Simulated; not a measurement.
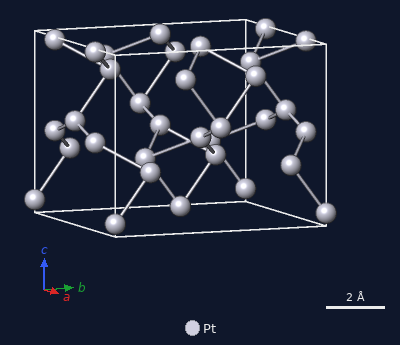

This is the input geometry for a relaxation of crystalline Pt (built on the random type) (coarse preliminary run). The picture is a ball-and-stick view of the conventional cell (4 times the calculation's cell), seen slightly off an axis. Lengths and directions refer to the drawn axes.

Case: random cell with space group Fmm2 (No. 42).

Level of theory: DFT PBE, scalar-relativistic, plane waves, PAW.

The input:
```yaml
crystal:
  lattice:
    - [0.0, 3.9970173898, 3.2105490081]
    - [3.6898254328, 0.0, 3.2105490081]
    - [3.6898254328, 3.9970173898, 0.0]
  atoms:
    - { symbol: Pt, position: [0.76586, 0.26586, 0.23414] }
    - { symbol: Pt, position: [0.26586, 0.76586, 0.73414] }
    - { symbol: Pt, position: [0.82217, 0.48883, 0.51117] }
    - { symbol: Pt, position: [0.48883, 0.82217, 0.17783] }
    - { symbol: Pt, position: [0.92897, 0.92897, 0.07103] }
basis:
  ecutwfc: 420
kpoints:
  mp_grid: { grid: [4, 4, 4] }
hamiltonian:
  xc: pbe
scf:
  occupations: { method: gaussian, width: 0.1 }
  lower_state_search: "off"
output:
  forces: true
  stress: true
  eigenvalues: true
relax:
  adjacent_minimum: "off"
  f_tol: 0.04
  max_steps: 70
  cell: { stress_tol: 0.4 }
```

Question: Predict the outcome.

Answer: The largest moves relative to the cell, 0.67 Å, are those of Pt1 and Pt2. Pt2 goes along [−2 0 1]. Cell: a 7.380 → 7.991 Å (+8.3 %), b 7.994 → 9.223 Å (+15.4 %), c 6.421 → 5.002 Å (−22.1 %). Volume −2.7 %. Among the contacts that change: Pt3–Pt4 2.665 → 4.177 Å, Pt1–Pt5 4.196 → 2.692 Å, Pt3–Pt4 (another image) 3.476 → 2.538 Å, Pt1–Pt2 3.690 → 2.755 Å. New near contacts form: Pt1–Pt5 (4.20 → 2.69 Å), Pt2–Pt5 (4.20 → 2.69 Å), Pt3–Pt4 (3.48 → 2.54 Å). Among the angles between lasting bonds that change: Pt1–Pt3–Pt2 97.9° → 61.5°, Pt3–Pt2–Pt4 66.0° → 101.7°, Pt3–Pt5–Pt4 74.4° → 102.0°. The space group stays Fmm2 (No. 42). Over 21 accepted moves (24 points after the start) the energy falls by 2988 meV per atom. Largest force component: 21 eV/Å at the start, 0.011 eV/Å at the end. The pressure goes from 87.32 to −0.03 GPa. The line search rejected the trial step at point 9 of the run, counted from 0. At 2 points the geometry stayed and the basis and grid were re-selected for the new cell (energy shift of 2.8 meV per atom at most each time).

The structure at the end:

```
CELL_PARAMETERS angstrom
0.00000 4.61132 2.50088
3.99565 0.00000 2.50088
3.99565 4.61132 0.00000
ATOMIC_POSITIONS crystal
Pt 0.63938 0.29458 0.36062
Pt 0.29458 0.63938 0.70542
Pt 0.89298 0.44005 0.55995
Pt 0.44005 0.89298 0.10702
Pt 0.00470 0.00470 0.99530
```

The end point in the same view:

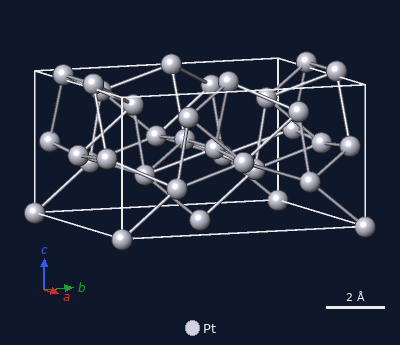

The PBE cell relaxation behind this (5 atoms in its input) took 4.4 min of wall time on one thread (processor not recorded). The program was a development build.
